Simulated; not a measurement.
System: zincblende ZnS, space group F-43m (No. 216), 2 atoms in the primitive cell, relaxed with r2SCAN; unstrained, cubic a = 5.388 Å. The cell is strained biaxially in the xy plane; the length along z is relaxed again with r2SCAN. Points keep the names of the unstrained cell; those that the strain makes unlike carry their directions on the cubic axes x, y, z. Computed with an electronic-structure code: PBE, built-in PAW set, no spin polarisation, no spin-orbit coupling, 8×8×8 k mesh, 420 eV cutoff.

At 0 % the lowest conduction levels at the points plotted lie 2.15 eV (Γ), 3.32 eV (L), 3.38 eV (X [100]/[010]) and 3.38 eV (X [001]) above the valence top at Γ.

**How does each level move from −4 % to +4 %?**

Γ falls by 0.33 eV, L goes from 3.15 through a maximum of 3.32 eV near 0 % to 3.00 eV, X [100]/[010] rises by 0.40 eV and X [001] falls by 0.51 eV. Unstrained, the X points are equivalent. At −4 % the lowest conduction level is 3.04 eV at X [100]/[010] and 3.54 eV at X [001] above the valence top, a splitting of 0.50 eV, or 125 meV for each 1 % of strain on average. The lowest is the one at Γ, over the whole range, so among these points the gap stays direct.

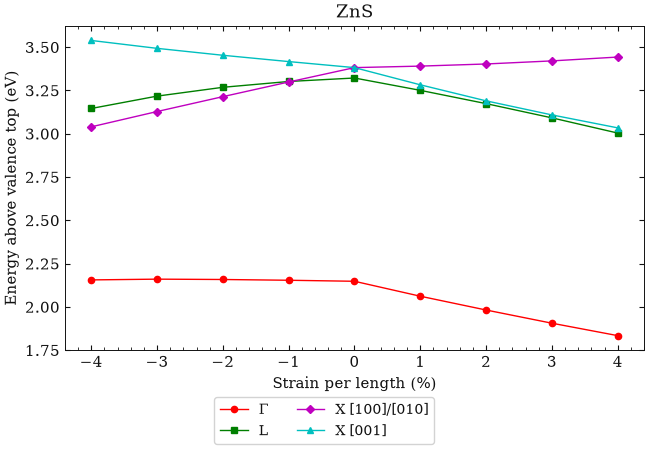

Lowest conduction level at each named k point, counted from the valence-band top at Γ.

```csv
strain,Γ (eV),L (eV),X [100]/[010] (eV),X [001] (eV)
−4 %,2.16,3.15,3.04,3.54
−3 %,2.16,3.22,3.13,3.49
−2 %,2.16,3.27,3.21,3.45
−1 %,2.15,3.30,3.30,3.42
0 %,2.15,3.32,3.38,3.38
+1 %,2.06,3.25,3.39,3.28
+2 %,1.98,3.17,3.40,3.19
+3 %,1.91,3.09,3.42,3.11
+4 %,1.83,3.00,3.44,3.03
```

The strain splits the threefold valence top at Γ, and levels count from its highest part. LDA, GGA and most meta-GGA functionals understate gaps.

Run times: 9 timed runs behind this (PBE single point; inputs of 2 atoms) took 0.29 to 5.6 s of wall time each (median 1.7 s), on 2 to 4 threads of various AMD EPYC and Intel Xeon processors (where recorded). Some hosts were shared with other jobs. The program was a development build.
